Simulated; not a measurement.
Geometry relaxation of P

The run: geometry relaxation of P (P6/mmm, 1 atom in the cell). Method and program: DFT, PBE, PAW with the program's default frozen-core files, scalar-relativistic, no spin polarisation.

Its volume is 0.68 times that of the source entry. It belongs to a series of runs on one base structure; here: shape and atoms relaxed at 0.68 of the volume.

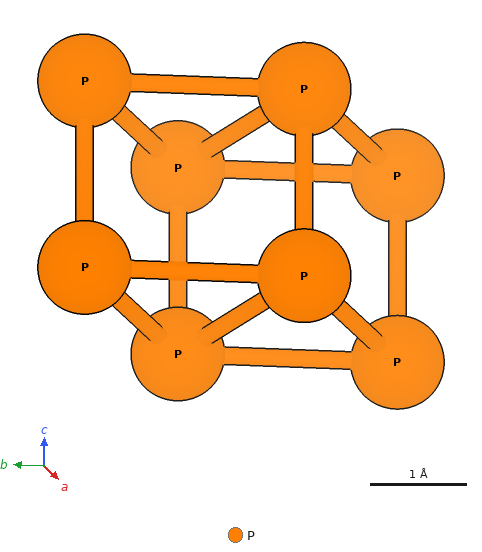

Figure 1. The structure as given in the input (ball-and-stick view of the cell of the calculation, seen at an oblique angle). Near neighbours in the crystal (not all of them lie inside the picture): P has 8 P at 2.17 to 2.31 Å.

Input:
```yaml
crystal:
  lattice:
    - [2.3097812078, 0.0, 0.0]
    - [-1.1548906039, 2.0003292031, 0.0]
    - [0.0, 0.0, 2.169117442]
  atoms:
    - { symbol: P, position: [0.0, 0.0, 0.0] }
kpoints:
  mp_grid: { grid: [18, 18, 17] }
scf:
  occupations: { method: fermi_dirac, width: 0.05 }
hamiltonian:
  xc: pbe
  pseudopotentials: { kind: paw }
output:
  forces: true
  stress: true
  write_density: true
  write_potential: true
  elf: true
  volumetric_format: npy
relax:
  f_tol: 0.005
  max_steps: 30
  cell: { stress_tol: 0.23, fix: [volume] }
```

Run on 1 thread of Arm Neoverse V2, 112 GiB of memory available, shared host.

Launched with:
```bash
dft run input.yaml --threads 1 --pin off --max-ram 2048MiB --backend cpu --events-out ev --progress --plain --runs-dir out
```

Output:
```
Engine: dft, aarch64-unknown-linux-gnu
Pseudopotentials: kind: paw
Pseudopotential: P, paw, valence charge 5, recommended cutoff 420 eV (normal), P.paw
Functional definition: PBE
  parameter kappa = 0.804
  parameter beta = 0.06672455060314922
  exchange = pbe_x(kappa = kappa, mu = beta*pi^2/3)
  correlation = pbe_c(beta = beta)
Crystal: 1 atoms, lattice volume = 10.022 Å³
Basis set: ecut = 420 eV, 199 PW (Γ), exchange–correlation on 32×32×30 points (8 copies of the dense FFT grid, shifted against one another)
Bands: 7, of which v1, the nominal top of the filled ones, is band 3 counted from 1 (2 counted from 0)
Symmetry: 24 space group operations
Space group: P6/mmm (ITA 191), of the structure as read, at distance tolerance 2.2e-5 Å
k-points: 333 of 5508
Non-local potential: P, projectors of the file, l = 0: 2, l = 1: 2, l = 2: 2
PAW form: soft (Blöchl's): semilocal exchange-correlation on the pseudo side does not see the compensation charge
PAW one-centre angular grid: P, 110 points (default); XC on 64 Gauss nodes
Initial density: superposition of atomic densities (neutral atoms: chi_scale 0, normalization atom), corrected by the library's trained network
Initial wavefunctions: pseudopotential atomic-orbital guess
Functional: x = pbe(κ = 0.804, μ = 0.2195149727645171), c = pbe(β = 0.06672455060314922)
SCF iter   1: F=—  HF=-754.426486 eV  |F-HF|=—  |Δ(HF+E_count)|=         —  Δρ=7.77e-3  dr2=2.57e-3  ethr=1.77e-3  ⟨swp⟩=5.7  Hψ=20859  notcnv=0
preconditioner: auto → none  [metal: Δε(μ)=0.052 eV  Ē_g=19.136 eV  σ=0.050 eV  W_gap=0.25  n_scr=0 (ndim 8)  ℏωp=26.2 eV  f_vac=0.000  D(μ)=0.39/eV (n_scr^D=0)]
SCF iter   2: F=—  HF=-754.426293 eV  |F-HF|=—  |Δ(HF+E_count)|=   1.94e-4  Δρ=3.63e-3  dr2=5.10e-4  ethr=5.14e-5  ⟨swp⟩=1.0  Hψ=5001  notcnv=0
SCF iter   3: F=—  HF=-754.426305 eV  |F-HF|=—  |Δ(HF+E_count)|=   1.26e-5  Δρ=2.65e-4  dr2=2.76e-6  ethr=1.02e-5  ⟨swp⟩=1.0  Hψ=2175  notcnv=0
SCF iter   4: F=—  HF=-754.426309 eV  |F-HF|=—  |Δ(HF+E_count)|=   3.96e-6  Δρ=1.72e-5  dr2=1.17e-8  ethr=5.52e-8  ⟨swp⟩=1.9  Hψ=2747  notcnv=0
iter 5 did not close the SCF: its close was put off for the readings that it lacked (scf_convergence_deferred on its scf_iter line)
SCF iter   5: F=-754.426309 eV  HF=-754.426309 eV  |F-HF|=2.29e-10  |Δ(HF+E_count)|=   1.60e-9  Δρ=2.59e-6  dr2=1.68e-10  ethr=2.35e-10  ⟨swp⟩=2.3  Hψ=3003  notcnv=0
SCF iter   6: F=-754.426309 eV  HF=-754.426309 eV  |F-HF|=7.96e-13  |Δ(HF+E_count)|=  2.45e-10  Δρ=1.57e-7  dr2=1.22e-12  ethr=3.35e-12  ⟨swp⟩=3.3  Hψ=8072  notcnv=0
SCF 1 converged in 6 iterations: F = -754.426309 eV  dr2 = 1.22e-12
  greatest PAW one-centre occupation: 0.797 electrons in one spin orbital (limit 2), on the P atom at site 0 (counted from 0), in its partial waves of l = 0
relax step   1: F+E_penalty+E_count = -754.42630916 eV  Δ(F+E_penalty+E_count) = +0.000e0 eV  max|allowed force component| = 0.000e0 eV/Å  Δτ_max = 0.0000 Å  P = +73.227 GPa  Ω = 10.022 Å³  fix = [volume]  reactions: volume +73.227 GPa  (6 SCF iters, accepted)
Initial density: handed on by an earlier stage of this run
Initial wavefunctions: those handed on with the density
iter 1 solved again at ethr=6.02e-8 eV; its pass at ethr=3.10e-3 eV (dr2=3.01e-6 eV) is discarded
SCF iter   1: F=—  HF=-754.426414 eV  |F-HF|=—  |Δ(HF+E_count)|=         —  Δρ=2.03e-4  dr2=3.42e-6  ethr=6.02e-8  ⟨swp⟩=2.6  Hψ=21273  notcnv=0
preconditioner: auto → none  [metal: Δε(μ)=0.044 eV  Ē_g=19.134 eV  σ=0.050 eV  W_gap=0.21  n_scr=0 (ndim 8)  ℏωp=26.2 eV  f_vac=0.000  D(μ)=0.39/eV (n_scr^D=0)]
SCF iter   2: F=—  HF=-754.426416 eV  |F-HF|=—  |Δ(HF+E_count)|=   2.16e-6  Δρ=6.93e-5  dr2=3.52e-7  ethr=6.02e-8  ⟨swp⟩=1.2  Hψ=2422  notcnv=0
SCF iter   3: F=-754.426416 eV  HF=-754.426416 eV  |F-HF|=8.75e-10  |Δ(HF+E_count)|=   1.29e-7  Δρ=6.47e-6  dr2=1.29e-9  ethr=2.00e-9  ⟨swp⟩=7.8  Hψ=8765  notcnv=0
SCF 2 converged in 3 iterations: F = -754.426416 eV  dr2 = 1.29e-9
relax step   2: F+E_penalty+E_count = -754.42641555 eV  Δ(F+E_penalty+E_count) = -1.064e-4 eV  max|allowed force component| = 0.000e0 eV/Å  Δτ_max = 0.0000 Å  P = +73.236 GPa  Ω = 10.022 Å³  energy of the carried Pulay correction = +7.156e-7 eV  fix = [volume]  reactions: volume +73.236 GPa  (3 SCF iters, dr2 threshold 1.00e-7 eV, accepted)
iter 1 solved again at ethr=8.98e-8 eV; its pass at ethr=3.10e-3 eV (dr2=4.49e-6 eV) is discarded
SCF iter   1: F=—  HF=-754.426460 eV  |F-HF|=—  |Δ(HF+E_count)|=         —  Δρ=2.50e-4  dr2=5.11e-6  ethr=8.98e-8  ⟨swp⟩=2.5  Hψ=21270  notcnv=0
preconditioner: auto → none  [metal: Δε(μ)=0.045 eV  Ē_g=19.134 eV  σ=0.050 eV  W_gap=0.21  n_scr=0 (ndim 8)  ℏωp=26.2 eV  f_vac=0.000  D(μ)=0.38/eV (n_scr^D=0)]
SCF iter   2: F=—  HF=-754.426462 eV  |F-HF|=—  |Δ(HF+E_count)|=   1.43e-6  Δρ=8.62e-5  dr2=5.30e-7  ethr=8.98e-8  ⟨swp⟩=1.1  Hψ=2416  notcnv=0
SCF iter   3: F=-754.426461 eV  HF=-754.426461 eV  |F-HF|=1.58e-9  |Δ(HF+E_count)|=   1.86e-7  Δρ=8.48e-6  dr2=2.15e-9  ethr=2.00e-9  ⟨swp⟩=7.8  Hψ=8904  notcnv=0
SCF 3 converged in 3 iterations: F = -754.426461 eV  dr2 = 2.15e-9
relax step   3: F+E_penalty+E_count = -754.42646149 eV  Δ(F+E_penalty+E_count) = -4.593e-5 eV  max|allowed force component| = 0.000e0 eV/Å  Δτ_max = 0.0000 Å  P = +73.251 GPa  Ω = 10.022 Å³  energy of the carried Pulay correction = +1.590e-6 eV  fix = [volume]  reactions: volume +73.251 GPa  (3 SCF iters, dr2 threshold 1.00e-7 eV, accepted)
Initial wavefunctions: pseudopotential atomic-orbital guess (no wavefunctions were taken with the density)
iter 1 solved again at ethr=7.41e-8 eV; its pass at ethr=3.10e-3 eV (dr2=3.70e-6 eV) is discarded
SCF iter   1: F=—  HF=-754.426456 eV  |F-HF|=—  |Δ(HF+E_count)|=         —  Δρ=9.22e-6  dr2=2.20e-9  ethr=7.41e-8  ⟨swp⟩=3.2  Hψ=27938  notcnv=0
preconditioner: auto → none  [metal: Δε(μ)=0.044 eV  Ē_g=19.134 eV  σ=0.050 eV  W_gap=0.21  n_scr=0 (ndim 8)  ℏωp=26.2 eV  f_vac=0.000  D(μ)=0.38/eV (n_scr^D=0)]
SCF iter   2: F=—  HF=-754.426460 eV  |F-HF|=—  |Δ(HF+E_count)|=   3.42e-6  Δρ=4.88e-6  dr2=6.33e-10  ethr=4.40e-11  ⟨swp⟩=2.0  Hψ=3142  notcnv=0
SCF iter   3: F=-754.426460 eV  HF=-754.426460 eV  |F-HF|=1.13e-11  |Δ(HF+E_count)|=  5.66e-10  Δρ=6.43e-7  dr2=2.45e-11  ethr=4.23e-12  ⟨swp⟩=5.7  Hψ=9126  notcnv=0
SCF 4 converged in 3 iterations: F = -754.426460 eV  dr2 = 2.45e-11
relax step   4: F+E_penalty+E_count = -754.42645980 eV  Δ(F+E_penalty+E_count) = +1.683e-6 eV  max|allowed force component| = 0.000e0 eV/Å  Δτ_max = 0.0000 Å  P = +73.251 GPa  Ω = 10.022 Å³  fix = [volume]  reactions: volume +73.251 GPa  stress off target by 1.43e-2 GPa on what of the cell is left free  SCF on the basis re-selected at this cell (its energy is not comparable with the rows above)  (3 SCF iters)
```

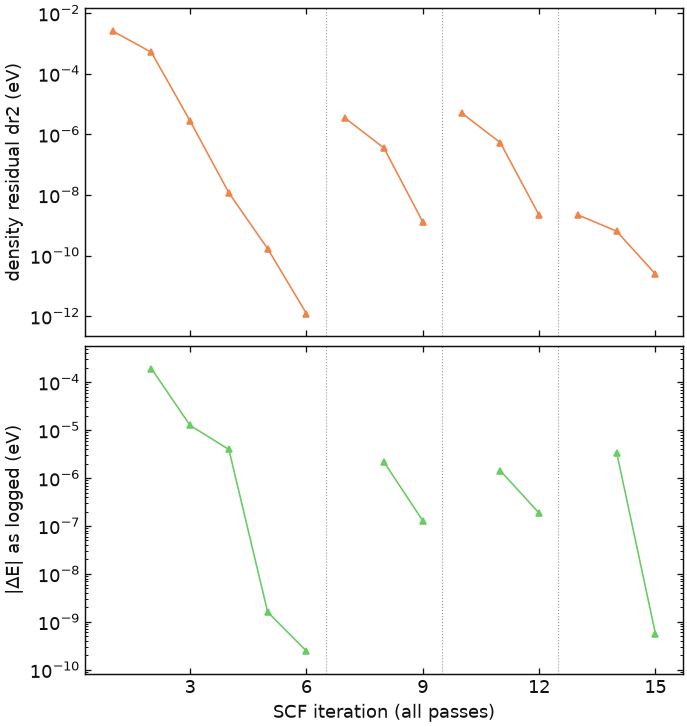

Figure 2. Convergence of the self-consistent field: density residual dr2 and size of the energy change against the SCF iteration. The dotted lines part the SCF passes of the relaxation: geometry steps, rejected trials and re-solves on a re-selected basis. The passes take 6, 3, 3 and 3 iterations.

```
basis re-selected at this cell: Δ(F+E_penalty+E_count) = +1.683e-6 eV, ΔP = -0.000 GPa vs the last step (what re-selecting the basis moved, of the pressure what is left beyond the Pulay correction that the steps carried, after the strain that the cell walked since its last selection, with what the two solves' SCF thresholds leave and, on support functions, any second-order correction that the steps lacked; it is no measure of the basis error at this ecutwfc). This SCF's stress stands 1.43e-2 GPa from its target on what of the cell is left free (relax.cell.stress_tol is 2.30e-1 GPa) and its largest allowed force component is 0.00e0 eV/Å (relax.f_tol is 5.00e-3 eV/Å): within both
SCF converged after 3 iterations
Free energy (F): -754.426460 eV
Harris-Foulkes:  -754.426460 eV  (|F-HF|=1.13e-11)
Internal energy: -754.423237 eV  (E = F + TS)
E sigma→0 (E₀):  -754.424848 eV
Entropy (-TS):   -0.003223 eV (-3.223 meV/atom)
Fermi energy:    18.092022 eV
--- Per-component energies (eV) ---
  E_band       = 47.452788
  E_kinetic    = 82.402628
  E_local      = 1.831491  (includes V_loc(G=0)·N_el)
  E_nonlocal   = 33.584801
  E_hartree    = 2.051504
  E_xc         = -66.053668
  E_vxc        = -66.890204  (∫ρ·V_xc dr)
  E_paw        = -569.418196  (= ΣΔE_a)
  E_vpaw       = -7.578943  (= ΣTr[D̂ρ^β])
  E_aug_tail   = 0.000003  (compensation charges beyond the density's cutoff)
  E_ewald      = -238.821801
  E_smearing   = -0.003223  (= −TS)
  E_closure    = -0.000000  (closes the sum)
  Σ components = -754.426460   (vs F -754.426460, Δ=0.00e0)
--- Forces (eV/Å), atoms counted from 1 ---
  atom   1  P      0.00000000    -0.00000000     0.00000000
  max |Σ_I F_I| component: 2.05e-33 eV/Å
--- Stress (GPa, compression-positive) ---
       73.243653      -0.000000       0.000000
        0.000000      73.243653       0.000000
        0.000000       0.000000      73.265160
  P = ⅓ Tr σ = 73.2508 GPa (732.508 kbar)
--- Band table (eV; the first three rows and the last of 333) ---
  k-point 0: bands = ["-3.0228", "24.0933", "25.1261", "27.6820", "27.6820", "30.0931", "30.0931"]
  k-point 1: bands = ["-2.9192", "21.8361", "27.3371", "27.7612", "27.7612", "30.1741", "30.1741"]
  k-point 2: bands = ["-2.6089", "19.1609", "27.9984", "27.9984", "29.8536", "30.4138", "30.4138"]
  k-point 332: bands = ["13.0627", "13.7102", "13.7102", "16.8730", "19.9192", "19.9192", "42.7995"]
--- Relaxed structure (3 steps of the walk, 3 accepted, 1 SCFs on fresh bases) ---
  F+E_penalty+E_count = -754.42645980 eV   max|allowed force component| = 0.000e0 eV/Å   (the final SCF, on the basis selected at the relaxed cell)
  cell:  # Å, volume = 10.0220 Å³
    - [2.312259691328326, 0.0, 0.0]
    - [-1.156129845664163, 2.002475632837095, 0.0]
    - [0.0, 0.0, 2.1644698320285154]
  atoms:
    - { symbol: P, position: [0.0, 0.0, 0.0] }
```

File rho_z.tsv:
```
# z_ang	rho[e/angstrom^3]
# format = dft-planar-average/11
# lattice	2.312259691	0.000000000	0.000000000
# lattice	-1.156129846	2.002475633	0.000000000
# lattice	0.000000000	0.000000000	2.164469832
# sites	1
# site	15	0.000000000	0.000000000	0.000000000
0.000000	5.996937e-1
0.144298	5.937187e-1
0.288596	5.780320e-1
0.432894	5.512910e-1
0.577192	5.071352e-1
0.721490	4.496195e-1
0.865788	3.965153e-1
1.010086	3.656011e-1
1.154384	3.656011e-1
1.298682	3.965153e-1
1.442980	4.496195e-1
1.587278	5.071352e-1
1.731576	5.512910e-1
1.875874	5.780320e-1
2.020172	5.937187e-1
```

File v_z.tsv:
```
# z_ang	v_es[eV]	v_tot[eV]
# format = dft-planar-average/11
# xc	pbe
# density_cutoff_ev	1680
# datasets	P=:simpson_from_first_knot:soft
# lattice	2.312259691	0.000000000	0.000000000
# lattice	-1.156129846	2.002475633	0.000000000
# lattice	0.000000000	0.000000000	2.164469832
# sites	1
# site	15	0.000000000	0.000000000	0.000000000
0.000000	-9.179106e0	-2.435278e1
0.144298	-8.129972e0	-2.307340e1
0.288596	-5.034337e0	-1.935023e1
0.432894	-2.313575e-1	-1.379469e1
0.577192	5.330415e0	-7.534001e0
0.721490	1.025287e1	-1.917449e0
0.865788	1.343918e1	1.849779e0
1.010086	1.482161e1	3.511640e0
1.154384	1.482161e1	3.511640e0
1.298682	1.343918e1	1.849779e0
1.442980	1.025287e1	-1.917449e0
1.587278	5.330415e0	-7.534001e0
1.731576	-2.313575e-1	-1.379469e1
1.875874	-5.034337e0	-1.935023e1
2.020172	-8.129972e0	-2.307340e1
```

Trajectory as extended XYZ (Å, eV, eV/Å), 4 frames, from step=1 to step=4:
```
1
Lattice="2.3098 0.0000 0.0000 -1.1549 2.0003 0.0000 0.0000 0.0000 2.1691" Properties=species:S:1:pos:R:3:forces:R:3 step=1 energy=-754.42631 pressure_GPa=73.23
P     0.0000    0.0000    0.0000    0.0000   0.0000   0.0000
1
Lattice="2.3109 0.0000 0.0000 -1.1554 2.0013 0.0000 0.0000 0.0000 2.1670" Properties=species:S:1:pos:R:3:forces:R:3 step=2 energy=-754.42642 pressure_GPa=73.24
P     0.0000    0.0000    0.0000    0.0000   0.0000   0.0000
1
Lattice="2.3123 0.0000 0.0000 -1.1561 2.0025 0.0000 0.0000 0.0000 2.1645" Properties=species:S:1:pos:R:3:forces:R:3 step=3 energy=-754.42646 pressure_GPa=73.25
P     0.0000    0.0000    0.0000    0.0000   0.0000   0.0000
1
Lattice="2.3123 0.0000 0.0000 -1.1561 2.0025 0.0000 0.0000 0.0000 2.1645" Properties=species:S:1:pos:R:3:forces:R:3 step=4 energy=-754.42646 pressure_GPa=73.25
P     0.0000    0.0000    0.0000    0.0000   0.0000   0.0000
```

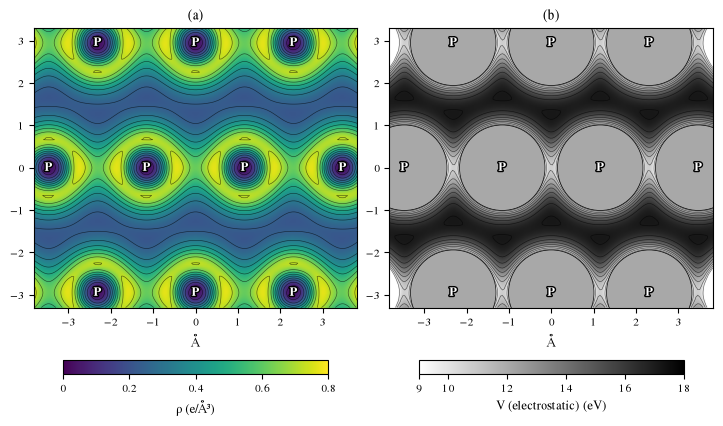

Figure 3. (a) valence charge density (pseudo); (b) electrostatic potential energy of an electron on the (011) plane of the conventional cell. Grey discs, where drawn, cover atomic cores. Atoms in the plane: P. P–P (2.31 Å): ρ is about 0.61 e/Å³ halfway, a local maximum along the line. Away from the nuclei the density in this plane falls to 0.21 e/Å³ at its lowest. Outside the cores the potential energy rises away from the atoms and is highest about 1.5 Å from the nearest atoms; outside the discs it spans about 8 eV, and its zero is arbitrary. In a PAW calculation such maps are meaningful between the atoms, not at the nuclei.

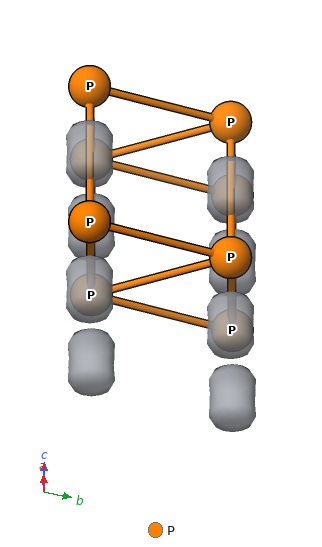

Figure 4. Isosurface of the electron localisation function at 0.8 (grey), seen at an oblique angle. Only the valence region is drawn (cores and ρ < 0.01 e/Å³ removed). Sticks mark near contacts. The outline is the cell set on symmetry axes. Values along some short contacts: P–P (2.16 Å): the ELF peaks at about 0.90 between the atoms, as expected for localised, shared-pair bonding.

Summary:

| quantity | value |
| --- | --- |
| outcome | converged |
| space group (tolerance 0.01 Å) | P6/mmm (191) |
| electrons treated | 5 |
| free energy | −754.4265 eV |
| Fermi energy | 18.092 eV |
| pressure | 73.25 GPa |
| final volume | 10.02 Å³ |
| largest force (length of the vector) at the end | under 0.001 eV/Å |
| final cell | a = 2.312 Å, b = 2.312 Å, c = 2.164 Å, α = 90.00°, β = 90.00°, γ = 120.00° |
| wall time | 5.6 s |
| peak memory | 0.3 GiB |

The cell is under a pressure of 73 GPa at this level, so it is not at its volume of zero pressure.
